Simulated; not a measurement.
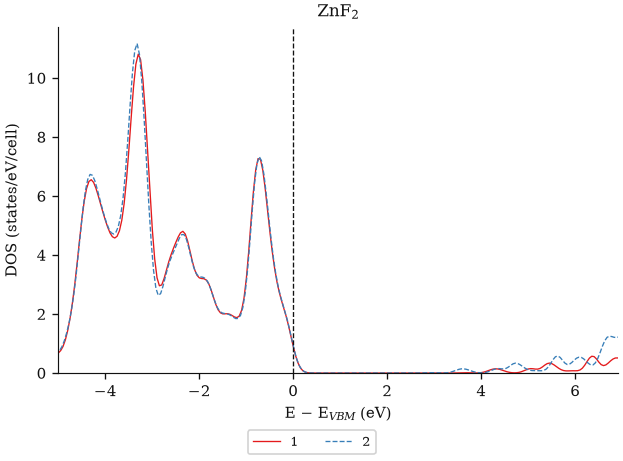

Total densities of states of ZnF₂, space group I4/mmm (No. 139), 3 atoms in the cell, fluorite type, epitaxial (xy) strain +5.4%, by two methods on the same cell. The curves are built from the levels of the k mesh with Gaussians 0.3 eV wide, which also blur the band edges. Each is counted from its own valence-band top.

### Which curve is which? The methods: r2SCAN, PBE.

1 is r2SCAN; 2 is PBE. r2SCAN gives a gap of 3.64 eV and PBE gives a gap of 2.91 eV.

Settings. r2SCAN: DFT, r2SCAN, plane waves, PAW, no spin polarisation, 8×8×8 k mesh, 500 eV cutoff. PBE: DFT, PBE, plane waves, PAW, no spin polarisation, 8×8×8 k mesh, 420 eV cutoff.

Time and hardware: of two timed runs behind this (inputs of 3 atoms), the shorter took 1.6 s of wall time and the longer 3.6 s, on 4 threads of Arm Neoverse N1. The hosts were shared, and the program was a development build.
